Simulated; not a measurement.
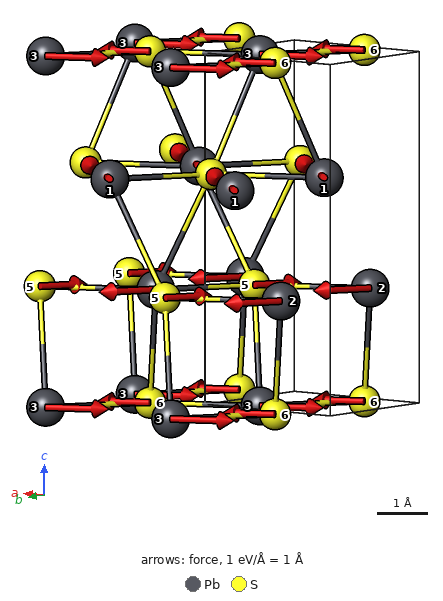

Starting geometry of a crystal of PbS (a generated structure, set up in P3_212) (coarse preliminary run) with the computed forces as red arrows. The picture is a ball-and-stick view of the cell of the calculation, repeated 2 × 2 × 1 with one cell outlined, seen from a free direction.

Level of theory: DFT PBE, scalar-relativistic, plane waves, PAW. (plane-wave cutoff 420 eV; k-point mesh 6 × 6 × 4; occupations gaussian; smearing width 0.1 eV; no spin polarisation; cell and atoms relaxed; force threshold 0.04 eV/Å; at most 70 steps)

Question: Is this structure relaxed? If not, where do the atoms go?

Answer: It isn't relaxed: the largest force vector, on Pb atoms, is 1.43 eV/Å. The final displacements have little in common with the starting forces (cosine between the two patterns −0.10). The energy falls by 1135 meV per atom in 7 accepted moves (10 points after the start). The largest force component goes from 1.4 to 0.0087 eV/Å. Pressure: 49.23 GPa at the start and 0.08 GPa at the end. The line search rejected the trial step at point 6 of the run, counted from 0. The SCF was repeated twice at an unchanged geometry on a basis and grid sized afresh for the cell, which shifted the energy by 11.7 meV per atom at most. The largest moves relative to the cell, 0.031 Å, are those of Pb and S atoms. Largest moves by element: Pb 0.031 Å, S 0.031 Å. The drawn cell changes as follows: a = b 4.339 → 4.982 Å (+14.8 %), c 7.093 → 8.471 Å (+19.4 %); the volume changes by +57.5 %. Near-neighbour distances that change, for instance: Pb–S 2.660 → 3.152 Å, Pb–S 2.540 → 2.917 Å, Pb–S 2.436 → 2.797 Å. The space group stays P3_212 (No. 153).

The PBE cell relaxation behind this (6 atoms in its input) needed 2.4 min on one thread of Arm Neoverse V1, with a peak memory of 0.43 GiB. Command: `dft run input.yaml --threads 1 --pin off --max-ram 2560MiB --backend cpu --events-out ev --progress --plain --runs-dir out`. The host was shared with other jobs. The program was a development build.
